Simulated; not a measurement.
System AlAs (space group P6_3mc, No. 186); source of the atomic positions: the end point of a relaxation with DFT PBE, scalar-relativistic, plane waves, PAW; the starting structure was generated, so it need not be a known form of this composition.

```
Al As
1.0
     4.04568    0.00000    0.00000
    -2.02284    3.50366    0.00000
     0.00000    0.00000   13.25619
Al As
4 4
Direct
  0.00000 0.00000 0.09365
  0.00000 0.00000 0.59365
  0.33333 0.66667 0.34373
  0.66667 0.33333 0.84373
  0.00000 0.00000 0.40663
  0.00000 0.00000 0.90663
  0.33333 0.66667 0.15599
  0.66667 0.33333 0.65599
```

Bonds are taken as Al–As below 2.8 Å; no other contact counts. Atoms with one bond or none are removed and atoms with two bonds are replaced by edges, until no such atom is left.

Derive the underlying net.

The result is a binodal (4,4)-connected, three-periodic net: Al(2b) and As(2b) are 4-connected nodes; Al(2a) and As(2a) are 4-connected nodes, in the ratio 1:1. It is a single net, without interpenetration.

```
             node  links  point symbol             coordination sequence
Al(2b) and As(2b)      4           6^6  4 12 24 42 66 96 130 170 214 264
Al(2a) and As(2a)      4           6^6  4 12 25 44 67 96 130 170 214 264
```

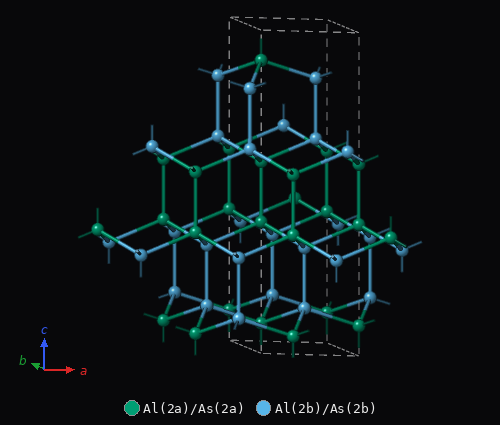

Nodes are coloured by topological kind. Short stubs are edges that leave the cut-out.

Time and hardware: the PBE cell relaxation behind this (8 atoms in its input) took 2.2 min on one thread of Intel Xeon at 2.5 GHz (Skylake/Cascade Lake), with a peak memory of 0.56 GiB. Command: `dft run input.yaml --threads 1 --pin off --max-ram 2560MiB --backend cpu --events-out ev --progress --plain --runs-dir out`. The host was shared with other jobs. The program was a development build.
